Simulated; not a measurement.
GaAs: band-structure calculation (part 2 of 2)

Continued. System: GaAs (F-43m, 2 atoms in the cell). Method: DFT, PBE0, plane waves, PAW, no spin polarisation; cutoff 420 eV, 6×6×6 k-mesh, fixed occupations. The structure was built on a prototype by a generator. The geometry comes from this level: r2SCAN.

Geometry of the input (Å; fractional positions):
```
0.0000  2.8331  2.8331
2.8331  0.0000  2.8331
2.8331  2.8331  0.0000
Ga 0.0000  0.0000  0.0000
As 0.2500  0.2500  0.2500
```

## File bands.tsv
```
# k_distance	band_0	band_1	band_2	band_3	band_4	band_5	band_6	band_7	band_8	band_9	band_10	band_11	band_12	band_13	band_14	band_15	band_16	band_17
# fermi_ev = 7.370495
# lock_threshold_ev = 1e-6
# [0, 0, 0] at k_distance = 0.000000
# [-0.5, -0.5, 0] at k_distance = 1.108895
# [-0.375, -0.375, 0.25] at k_distance = 1.500948
# [-0.375, 0, 0.375] at k_distance = 2.180004
# [0, 0, 0.5] at k_distance = 2.859061
# [-0.5, -0.25, 0.25] at k_distance = 3.643168
# levels_relative_to = fermi_ev
# free_energy_ev = -8641.584317
# largest_residual_norms_ev = 1.902e-4 1.930e-4 2.552e-4 1.105e-4 1.710e-4 7.297e-4 8.430e-4 8.694e-4 7.400e-4 1.204e-3 2.702e-4 3.739e-4 5.980e-4 5.402e-4 5.341e-4 7.490e-4 1.092e-3 1.059e-3
0.000000	-38.625188	-38.625188	-38.625188	-38.614138	-38.614138	-17.515116	-17.515116	-17.515116	-17.435543	-17.435543	-14.022092	0.000000	0.000000	0.000000	1.952729	5.197370	5.197370	5.197370
1.108895	-38.625805	-38.623558	-38.623558	-38.614408	-38.613305	-17.595270	-17.471779	-17.471779	-17.457261	-17.425661	-11.295310	-7.472076	-2.942165	-2.942165	2.711005	2.972209	12.191717	12.191717
1.500948	-38.625255	-38.623891	-38.623808	-38.614181	-38.613503	-17.584487	-17.482620	-17.477837	-17.448078	-17.430699	-11.338218	-7.254252	-4.244268	-2.477883	3.279579	6.176611	9.757129	9.877219
2.180004	-38.625255	-38.623891	-38.623808	-38.614181	-38.613503	-17.584487	-17.482620	-17.477837	-17.448078	-17.430699	-11.338218	-7.254252	-4.244268	-2.477883	3.279579	6.176611	9.757129	9.877219
2.859061	-38.624786	-38.624433	-38.624433	-38.613857	-38.613857	-17.565875	-17.497144	-17.497144	-17.433466	-17.433466	-12.113614	-7.295490	-1.248924	-1.248924	2.358574	6.133783	6.133783	9.295924
3.643168	-38.624848	-38.624510	-38.623541	-38.614115	-38.613564	-17.582794	-17.487413	-17.474891	-17.445871	-17.432831	-11.234845	-7.246241	-3.898066	-3.655524	6.130386	6.301556	7.062305	7.537141
```

## File rho_z.tsv
```
# z_ang	rho[e/angstrom^3]
# format = dft-planar-average/11
# lattice	0.000000000	2.833085079	2.833085079
# lattice	2.833085079	0.000000000	2.833085079
# lattice	2.833085079	2.833085079	0.000000000
# sites	2
# site	31	0.000000000	0.000000000	0.000000000
# site	33	1.416542540	1.416542540	1.416542540
0.000000	1.403903e0
0.148392	1.296151e0
0.296784	1.035877e0
0.445176	8.798552e-1
0.593568	9.370363e-1
0.741961	1.136377e0
0.890353	1.318409e0
1.038745	1.338045e0
1.187137	1.156775e0
1.335529	8.579187e-1
1.483921	5.668155e-1
1.632313	3.591693e-1
1.780705	2.393862e-1
1.929098	1.773674e-1
2.077490	1.437970e-1
2.225882	1.226985e-1
2.374274	1.085444e-1
2.522666	1.000019e-1
2.671058	9.730899e-2
2.819450	1.010708e-1
2.967842	1.134557e-1
3.116235	1.387774e-1
3.264627	1.871116e-1
3.413019	2.866151e-1
3.561411	4.887730e-1
3.709803	8.260043e-1
3.858195	1.205892e0
```

## File v_z.tsv
```
# z_ang	v_es[eV]	v_tot[eV]
# format = dft-planar-average/11
# xc	pbe0
# density_cutoff_ev	1680
# datasets	Ga=:simpson_from_first_knot:soft:fock:shift=0	As=:simpson_from_first_knot:soft:fock:shift=0
# lattice	0.000000000	2.833085079	2.833085079
# lattice	2.833085079	0.000000000	2.833085079
# lattice	2.833085079	2.833085079	0.000000000
# sites	2
# site	31	0.000000000	0.000000000	0.000000000
# site	33	1.416542540	1.416542540	1.416542540
0.000000	2.488825e0	-6.168651e0
0.148392	1.743621e0	-7.163392e0
0.296784	1.456141e0	-7.620126e0
0.445176	1.721323e0	-7.443457e0
0.593568	2.452256e0	-6.698196e0
0.741961	3.471133e0	-5.565048e0
0.890353	4.566367e0	-4.286438e0
1.038745	5.506162e0	-3.106595e0
1.187137	6.094856e0	-2.216217e0
1.335529	6.337436e0	-1.620587e0
1.483921	6.470764e0	-1.090018e0
1.632313	6.745473e0	-3.831667e-1
1.780705	7.324098e0	6.189005e-1
1.929098	8.217396e0	1.889850e0
2.077490	9.222316e0	3.212247e0
2.225882	1.002336e1	4.254989e0
2.374274	1.043506e1	4.831771e0
2.522666	1.050772e1	4.986830e0
2.671058	1.031540e1	4.790108e0
2.819450	9.834727e0	4.254174e0
2.967842	9.025610e0	3.329434e0
3.116235	7.994406e0	2.040544e0
3.264627	6.935959e0	5.595385e-1
3.413019	5.968179e0	-9.249473e-1
3.561411	5.110669e0	-2.306421e0
3.709803	4.306224e0	-3.590656e0
3.858195	3.426590e0	-4.889622e0
```

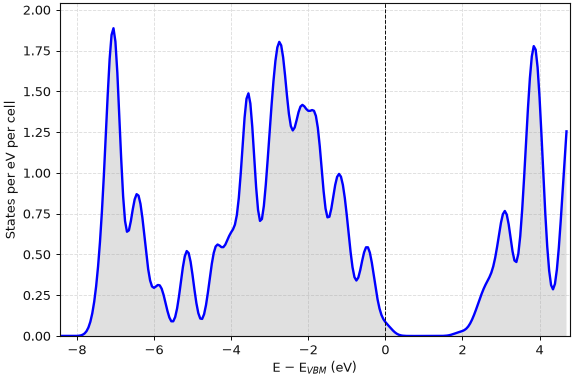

*Density of states (the curve is built from the levels of the k mesh with Gaussians 0.4 eV wide, which also blur the band edges), with energies from the valence-band top.*

There is a gap of 1.95 eV on the k-point mesh. Small ripples come from the finite k-point mesh.

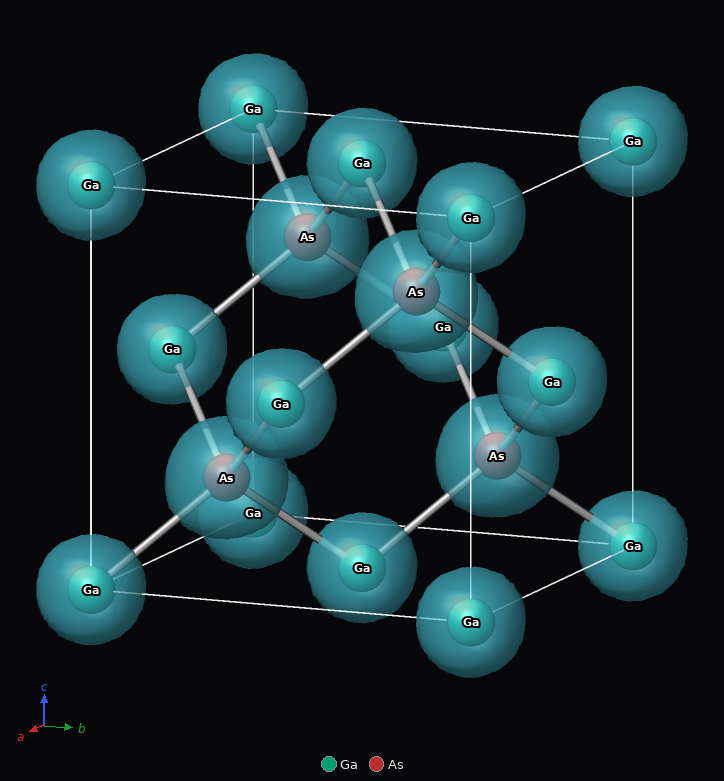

*Isosurface of the valence electron density at 0.8 e/Å³ (cyan), seen slightly off an axis. Sticks mark near contacts. The outline is the cell set on symmetry axes.*

At this value the density breaks into separate islands; it holds about 75 % of the electrons treated as valence (semicore included). It is pinched off along the Ga–As (2.45 Å) contacts. On the grid the lowest density along these lines, outside the cores, is 0.48 e/Å³ (Ga–As, 2.45 Å). In a PAW calculation such maps are meaningful between the atoms, not at the nuclei.

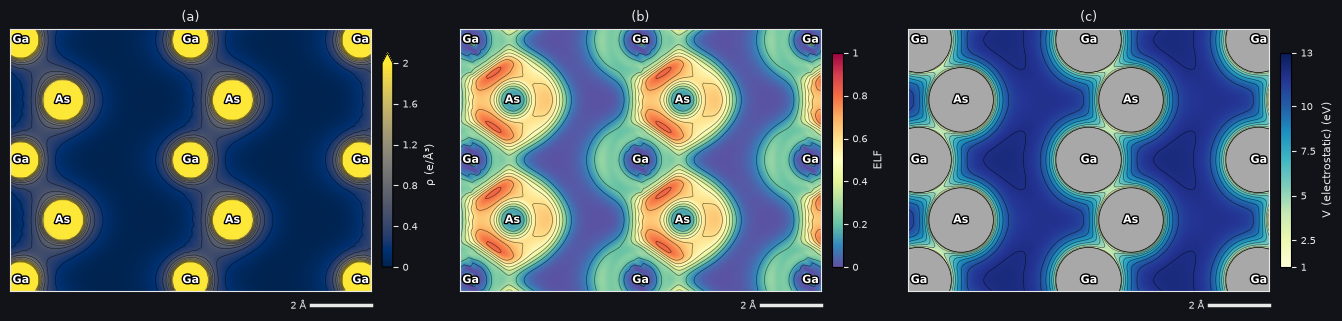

*(a) valence charge density (pseudo); (b) electron localisation function; (c) electrostatic potential energy of an electron on the (011) plane of the conventional cell. Grey discs, where drawn, cover atomic cores.*

The plane passes through Ga and As nuclei. Ga–As (2.45 Å): ρ is about 0.5 e/Å³ halfway; the ELF peaks at about 0.80 between the atoms, which marks a covalent bond. Away from the nuclei the density in this plane falls to 0.01 e/Å³ at its lowest. The strong features right at Ga lie inside the PAW spheres (semicore, d or f shells) and say nothing about bonding. Outside the cores the potential energy rises away from the atoms and is highest about 2.4 Å from the nearest atoms; outside the discs it spans about 10 eV, and its zero is arbitrary.

## Summary

- outcome: converged
- space group (tolerance 0.01 Å): F-43m (216)
- electrons treated: 28
- free energy: −8641.5843 eV
- Fermi energy: 7.370 eV
- gap on the k-point mesh: 1.95 eV
- pressure: 0.41 GPa
- largest force (length of the vector): under 0.001 eV/Å
- hardware: 4 threads of Arm Neoverse V1, 24 GiB of memory available, shared host
- wall time: 35 s (CPU time 2.2 min)
- peak memory: 1.5 GiB

## Remarks

The program warns: the exchange loop's threshold is looser than advised for the stress; the SCF threshold is looser than advised for the printed stress.
